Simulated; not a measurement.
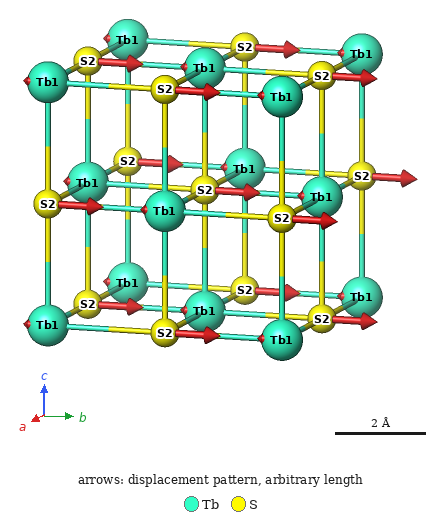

The lowest optical mode of solid TbS (a generated structure), space group Fm-3m (No. 225), at the zone centre. Displacements are drawn as red arrows; their common scale and sign are arbitrary. Style: ball-and-stick. Shown: the conventional cell (4 times the calculation's cell), slightly off an axis. Lengths and directions refer to the drawn axes.

Level of theory: DFT PBE, scalar-relativistic, plane waves, PAW; 4f electrons in the core of a trivalent norm-conserving potential. Settings: plane-wave cutoff 690 eV; k-point mesh 20 × 20 × 20; occupations fermi dirac; smearing width 0.15 eV; no spin polarisation.

The frequencies depend somewhat on the k-mesh and the smearing.

**Is the structure stable against all modes at this point?**

Yes: this softest mode has a real frequency, and so have all others here. That speaks for this wave vector alone: the rest of the zone isn't judged here. This is the T₁u mode (triply degenerate; one member of the set is drawn) at 262 cm⁻¹, the only optical level, infrared-active by symmetry. The S sublattice moves against the Tb sublattice, along b; it stretches short S–Tb bonds (2.77 Å); the kinetic energy is shared as S 83 %, Tb 17 %. In this calculation the crystal has no gap, so free carriers would screen its infrared response.

The PBE phonon run behind this took 4.3 min of wall time on one thread of Intel Xeon at 2.7 GHz, with a peak memory of 1.8 GiB. Launch command: `dft run input.yaml --threads 1 --pin off --max-ram 2560MiB --backend cpu --events-out ev --progress --plain --runs-dir out`. The host was shared, so the time is rough. The program was a development build.
